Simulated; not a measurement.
System: GdBr$_{3}$, space group Pm-3m (No. 221), 4 atoms in the cell, ReO3 type.

```cif
data_structure
_symmetry_space_group_name_H-M 'Pm-3m'
_symmetry_Int_Tables_number 221
_cell_length_a 5.6616
_cell_length_b 5.6616
_cell_length_c 5.6616
_cell_angle_alpha 90.000
_cell_angle_beta 90.000
_cell_angle_gamma 90.000
_cell_volume 181.47
loop_
_atom_site_label
_atom_site_type_symbol
_atom_site_symmetry_multiplicity
_atom_site_Wyckoff_symbol
_atom_site_fract_x
_atom_site_fract_y
_atom_site_fract_z
_atom_site_occupancy
Gd1 Gd 1 a 0.00000 0.00000 0.00000 1
Br1 Br 3 d 0.50000 0.00000 0.00000 1
```

DFT PBE+U, spin-orbit coupling, plane waves, PAW, Ueff = 6 eV on Gd f, 4×4×4 k mesh.

What will the density of states look like?

There is a gap; over the k points computed it is 2.77 eV. By projected weight, the top eV of the valence band is Br 4p almost alone; the bottom eV of the conduction band is Gd 5d (50 %) and Gd 4f (45 %). The upper group of valence states starts about 3.5 eV under the valence-band top (which lies at −1.4 eV on this axis), with a gap beneath it; it holds about 18 electrons a cell.

The run is magnetic, with a net spin moment of 7.0 μB a cell, so time reversal doesn't pair the spinor levels. The structure was built from a prototype or by substitution, so it need not be a known phase.

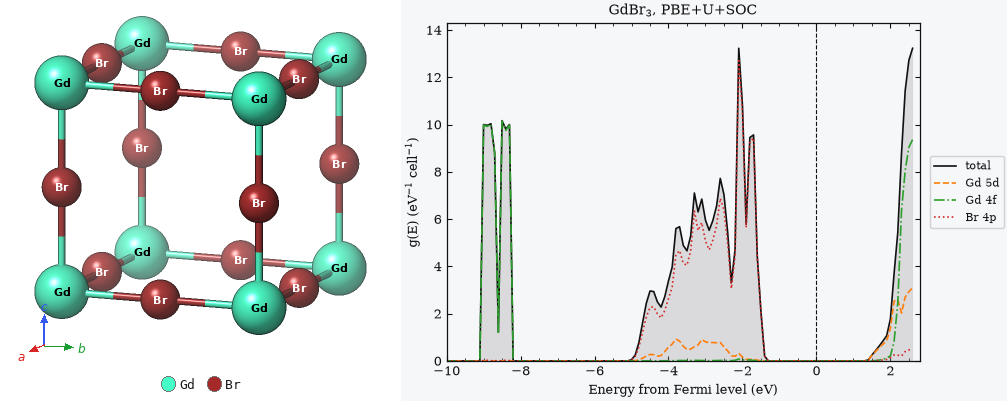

Density of states, beside the structure. Energies are counted from the Fermi level. The partial curves are projected on Löwdin-orthogonalised atomic shells.

The PBE+U single point with spin-orbit coupling behind this (4 atoms in its input) needed 25 s of wall time on 2 threads of Arm Neoverse V2, with a peak memory of 0.96 GiB. Launch command: `dft run input.yaml --threads 2 --pin off --max-ram 2662MiB --backend cpu --events-out ev --progress --plain --runs-dir out`. The host was shared, so the time is rough. The program was a development build.
